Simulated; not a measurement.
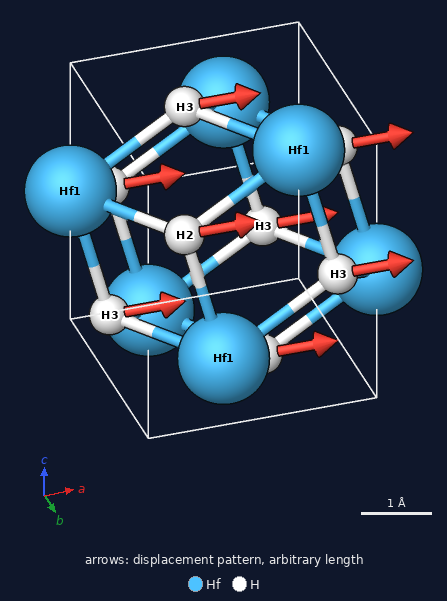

The lowest optical mode of a crystal of HfH2 (a generated structure), space group I4/mmm (No. 139), at the zone centre. The red arrows give the relative displacements of the atoms. The picture is a ball-and-stick view of the conventional cell (2 times the calculation's cell), seen from a free direction. Lengths and directions refer to the drawn axes.

Method: DFT PBE, scalar-relativistic, plane waves, PAW. Set-up: plane-wave cutoff 420 eV; k-point mesh 18 × 18 × 18; occupations fermi dirac; smearing width 0.15 eV; no spin polarisation.

The frequencies depend somewhat on the k-mesh and the smearing.

**Is this crystal at a minimum with respect to the drawn distortion?**

Yes: this softest mode has a real frequency, and so have all others here. That speaks for this wave vector alone: the rest of the zone wasn't checked in this run. This is the E_u mode (doubly degenerate; one member of the set is drawn) at 1025 cm⁻¹, the lowest optical level, infrared-active by symmetry. The Hf atoms hardly move; the H sublattice moves as a whole against them, along a; it stretches the shortest H–Hf bonds (2.05 Å); the kinetic energy is shared as H 99 %, Hf 1 %. The crystal is a metal, so free carriers screen the infrared response.

Cost: the PBE phonon run behind this took 2.7 min on one thread of Arm Neoverse V2, with a peak memory of 1.4 GiB. Command: `dft run input.yaml --threads 1 --pin off --max-ram 2560MiB --backend cpu --events-out ev --progress --plain --runs-dir out`. The host was shared with other jobs. The program was a development build.
